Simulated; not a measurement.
System: FePt, space group R-3m (No. 166) (cell built by us, not taken from a database).

Structure:
```xyz
2
Lattice="1.8829 1.8829 3.8139 1.8829 3.8139 1.8829 3.8139 1.8829 1.8829" Properties=species:S:1:pos:R:3 pbc="T T T"
Fe    0.0000    0.0000    0.0000
Pt    3.7899    3.7899    3.7899
```

Input of one of the runs behind the figure:
```
crystal:
  lattice:
    - [1.8829287838, 1.8829287838, 3.8139328512]
    - [1.8829287838, 3.8139328512, 1.8829287838]
    - [3.8139328512, 1.8829287838, 1.8829287838]
  atoms:
    - { symbol: Fe, position: [0.0, 0.0, 0.0], spin: 3.0 }
    - { symbol: Pt, position: [0.5, 0.5, 0.5] }
basis:
  ecutwfc: 500
kpoints:
  mp_grid: { grid: [18, 18, 18] }
hamiltonian:
  xc: r2scan
scf:
  occupations: { method: gaussian, width: 0.1 }
  lower_state_search: "off"
output:
  forces: true
  stress: true
  eigenvalues: true
  populations: true
magnetization:
  spin_polarized: true
```

Command:
```bash
dft run input.yaml --threads 1 --pin off --max-ram 2560MiB --backend cpu --events-out ev --progress --plain --runs-dir out
```

Computed with an electronic-structure code: several magnetic starts of one crystal ranked at fixed atoms, signs over the magnetic atoms (u up, d down); plane-wave DFT of a periodic cell. Level: r2SCAN.

| setting | value |
| --- | --- |
| cell charge | 0 e |
| exact exchange fraction | 0 |
| potentials | PAW default |
| wave cutoff | 500 eV |
| k mesh | 18x18x18 |
| k shift | none |
| occupation rule | Gaussian |
| occupation width | 0.1 eV |

Describe the result: the energy above the lowest of each magnetic start. The cases: non-magnetic; ferromagnetic.

Among these starts the lowest is ferromagnetic; non-magnetic is 793 meV/atom higher.

| magnetic start | energy above the lowest (meV/atom) | largest site moment (μB) | final order |
| --- | --- | --- | --- |
| non-magnetic | 793 | 0.000 | non-magnetic |
| ferromagnetic | 0 | 3.187 | ferromagnetic |

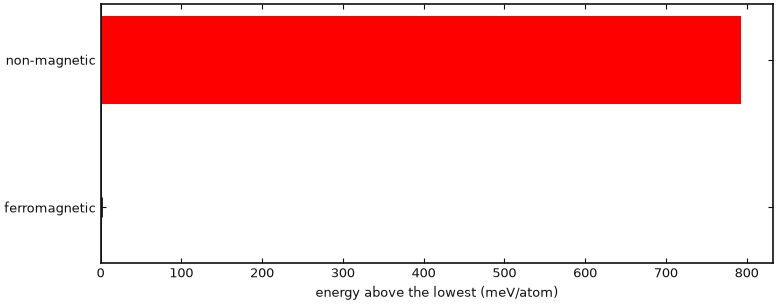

Keep in mind: not tested for a lower state; the state may not be the lowest.

Time and hardware: of two timed runs behind this (r2SCAN single point; inputs of 2 atoms), the shorter took 32 s of wall time and the longer 2 min, on one thread of AMD EPYC 7R43 (Zen 3). The hosts were shared with other jobs. The program was a development build.
